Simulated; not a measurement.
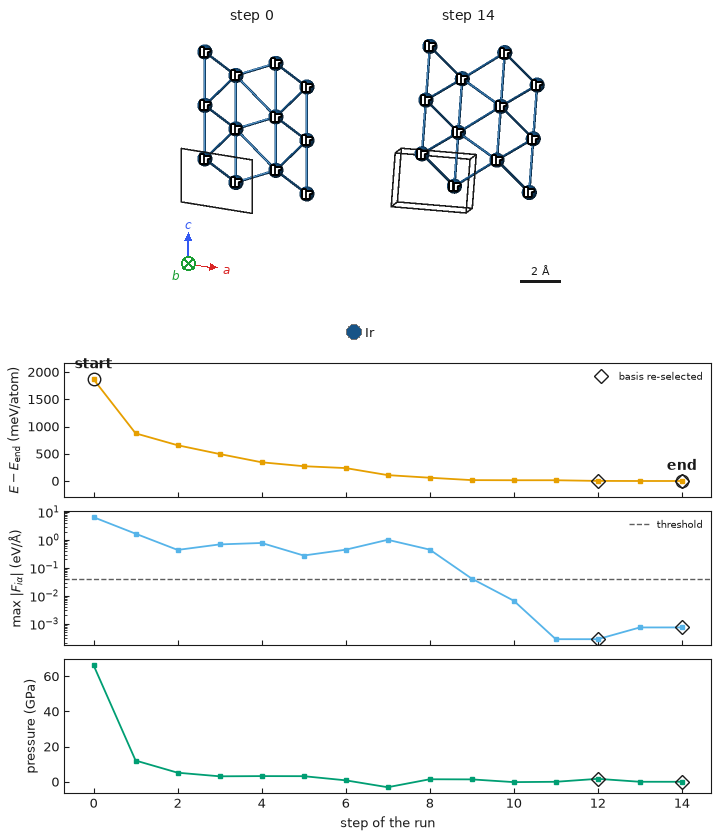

First and last geometry of a relaxation of crystalline Ir (built on the random type) (coarse preliminary run), with the history of the run. A ball-and-stick model of the cell of the calculation, repeated 2 × 1 × 3 with one cell outlined, seen along the b axis.

Case: random cell without symmetry.

Level of theory: DFT PBE, scalar-relativistic, plane waves, PAW.

Input file:
```yaml
crystal:
  lattice:
    - [3.7469754336, 0.0, 0.0]
    - [0.7154848504, 3.0912022209, 0.0]
    - [-0.2984530591, 0.6334409722, 2.6797168477]
  atoms:
    - { symbol: Ir, position: [0.3305360782, 0.3803157331, 0.8771669398] }
    - { symbol: Ir, position: [0.7677309273, 0.6169898973, 0.53015424] }
basis:
  ecutwfc: 420
kpoints:
  mp_grid: { grid: [6, 6, 6] }
hamiltonian:
  xc: pbe
scf:
  occupations: { method: gaussian, width: 0.1 }
  lower_state_search: "off"
output:
  forces: true
  stress: true
  eigenvalues: true
relax:
  adjacent_minimum: "off"
  f_tol: 0.04
  max_steps: 70
  cell: { stress_tol: 0.4 }
```

### Did the run converge, and what did it change?

It converged. The energy falls by 1866 meV per atom in 12 accepted moves (14 points after the start). Largest force component: 6.5 eV/Å at the start, 0.00074 eV/Å at the end. Pressure: 66.28 GPa at the start and 0.01 GPa at the end. The SCF was repeated twice at an unchanged geometry on a basis and grid sized afresh for the cell, which shifted the energy by 12.3 meV per atom at most. The largest moves relative to the cell, 0.44 Å, are those of Ir1 and Ir2. Ir1 goes roughly along [−1 −3 2]. The volume changes by −6.7 %, with a 3.747 → 3.837 Å (+2.4 %), b 3.173 → 2.748 Å (−13.4 %), c 2.770 → 2.747 Å (−0.8 %), α 78.5° → 90.0°, β 96.2° → 90.0°, γ 77.0° → 90.0°. Among the contacts that change: Ir1–Ir2 3.869 → 2.731 Å, Ir1–Ir2 (another image) 3.745 → 2.731 Å, Ir1–Ir2 (another image) 2.121 → 2.729 Å, Ir1–Ir2 (another image) 2.186 → 2.731 Å. New near contacts form: Ir1–Ir2 (3.75 → 2.73 Å), Ir1–Ir2 (3.87 → 2.73 Å). The space group (tolerance 0.01 Å) goes from P-1 (No. 2) to I4/mmm (No. 139). The run took of the order of 60 core-seconds on a shared host.

Limits of the set-up: the k-point mesh may be coarse for a cell with partly filled bands.
